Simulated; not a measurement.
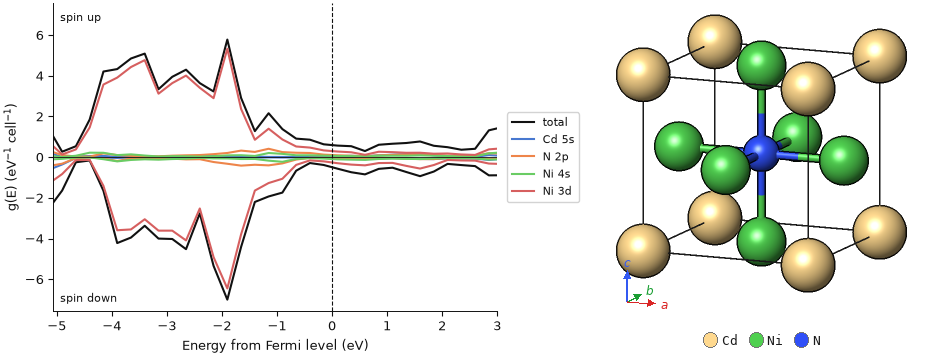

Density of states of CdNi$_{3}$N, space group Pm-3m, 5 atoms in the cell, a structure borrowed from another compound, beside the structure. Method: DFT with r2SCAN, PAW plane waves, Ueff = 4.02 eV on Ni d, spin-polarised, 6×6×6 k mesh, 500 eV cutoff. Energies are counted from the Fermi level. The partial curves are projected on Löwdin-orthogonalised atomic shells. Spin-down states are drawn negative.

It is a metal. The density of states at the Fermi level is about 1.1 per eV and cell (mean within 0.25 eV), or 0.21 per atom. By projected weight, the states within 0.3 eV of the Fermi level are Ni 3d (60 %), Ni 4s (15 %) and N 2p (15 %). At the Fermi level spin up gives about 0.6 and spin down about 0.47 states per eV, a polarisation (up − down)/(up + down) of about 0.1. The two spin channels differ: the cell has a net moment of 0.6 μB, with spin up in the majority. Local moments are larger (2.2 μB in all) and partly cancel.

This magnetic state lies 12 meV an atom above the lowest one found. The structure was built from a prototype or by substitution, so it need not be a known phase.

Cost: the run behind this (5 atoms in its input) took 60 s of wall time on one thread (processor not recorded). Launch command: `dft run input.yaml --threads 1 --pin off --max-ram 2560MiB --backend cpu --events-out ev --progress --plain --runs-dir out`. The program was a development build.
